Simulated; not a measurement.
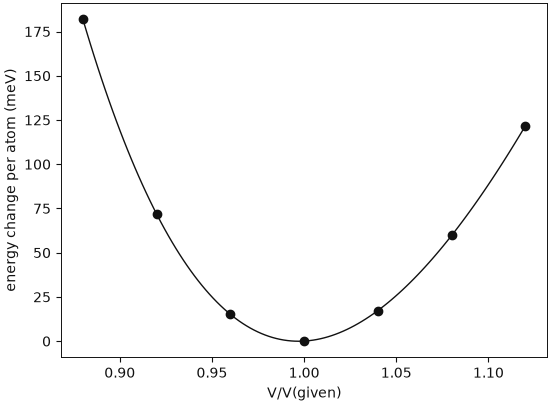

The plot gives the computed energy change per atom against V/V(given).

Computed with an electronic-structure code: plane-wave DFT, scalar-relativistic PAW made under PBE with cores redone for the functional, no dispersion; the given relaxed cell is scaled uniformly, energy at zero smearing counts from the unscaled cell, pressure at the given Fermi-Dirac smearing is positive in compression. Level: RPBE, no spin polarisation.

### For which of these solids was it computed?
A. Au, Fd-3m (No. 227), 30.7 Å³/atom
B. Rh, P6/mmm (No. 191), 14.8 Å³/atom
C. Cr, Pm-3m (No. 221), 13.1 Å³/atom
D. K, P6_3/mmc (No. 194), 80.8 Å³/atom

B, Rh: energy change per atom from 0 meV to 182 meV, V0 14.71 Å³/atom, B0 222 GPa. The others give: Au, energy change per atom from 0.00 meV to 77.16 meV, V0 30.73 Å³/atom, B0 41.3 GPa; Cr, energy change per atom from 0 meV to 134 meV, V0 13.15 Å³/atom, B0 174 GPa; K, energy change per atom from 0.00 meV to 13.42 meV, V0 80.65 Å³/atom, B0 3.1 GPa.

For Cr, limits of the calculation: held non-magnetic: a magnetic state may lie lower.

Run times: 28 timed runs behind this (RPBE equation of state) took 0.6 to 4.9 s of wall time each (median 1.8 s), on 2 threads of Arm Neoverse V1 (where recorded). Some hosts were shared, so the times are rough. The program was a development build.
